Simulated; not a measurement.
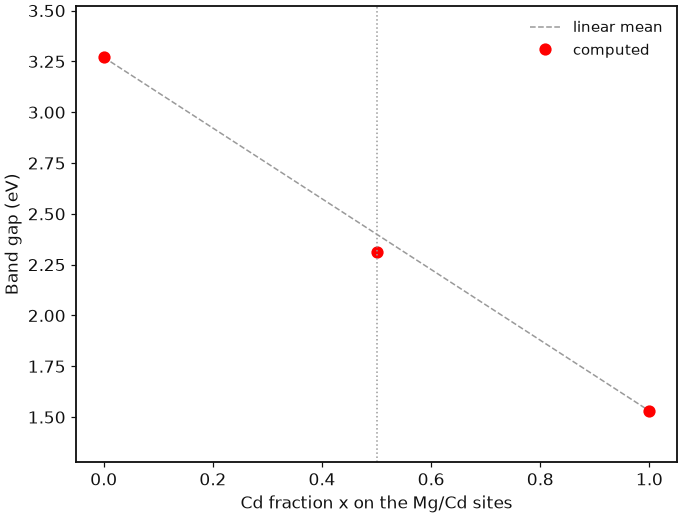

Band gap against composition for ordered alloys between MgTe (x = 0) and CdTe (x = 1) on the zincblende lattice, each cell relaxed with r2SCAN. Gaps are the smallest over the k points computed, and direct or indirect in the zone of each ordered cell. Level of theory: HSE06, built-in PAW set, no spin polarisation, no spin-orbit coupling.

| cell | x | atoms | space group | volume (Å³/atom) | gap (eV) | kind |
| --- | --- | --- | --- | --- | --- | --- |
| MgTe | 0.00 | 2 | F-43m | 33.80 | 3.27 | direct |
| MgCdTe$_{2}$ | 0.50 | 4 | P-4m2 (CuAu order) | 34.50 | 2.31 | direct |
| CdTe | 1.00 | 2 | F-43m | 35.29 | 1.53 | direct |

### Estimate the gap of MgCdTe$_{2}$ (x = 0.50, 4 atoms, space group R3m, CuPt order).

The linear mean of the end compounds is 2.40 eV; the mean bowing of the other cells, 0.3 eV, turns it into 2.32 eV. The run gives 2.17 eV (direct), 0.23 eV under the mean: a bowing parameter b = (mean − gap)/[x(1 − x)] of 0.9 eV.

The end compounds differ by 1.4 % in lattice parameter (cube root of the volume). Small ordered cells aren't random alloys; their gaps depend on the ordering. CuPt order stacks the two kinds of atom in [111] layers, which folds L onto Γ and pushes the conduction edge down. Spin-orbit coupling is left out, which matters for Te. The PAW data sets were made with another functional. MgCdTe$_{2}$ and CdTe: the k mesh is thin for exact exchange. MgCdTe$_{2}$: the cell was built by a generator and needn't be a form met in nature. The usual form of MgTe is wurtzite or NiAs-type.

Run times: 4 timed runs behind this (HSE06 single point; inputs of 2 to 4 atoms) needed 9 s to 3.4 min of wall time each, on 2 to 4 threads of Arm Neoverse V1 or Intel Xeon 6975P-C (Granite Rapids), where recorded. Launch command of the longest: `dft run input.yaml --threads 2 --pin off --max-ram 2211MiB --backend cpu --events-out ev --progress --plain --runs-dir out`. Some hosts were shared, so the times are rough. The program was a development build.
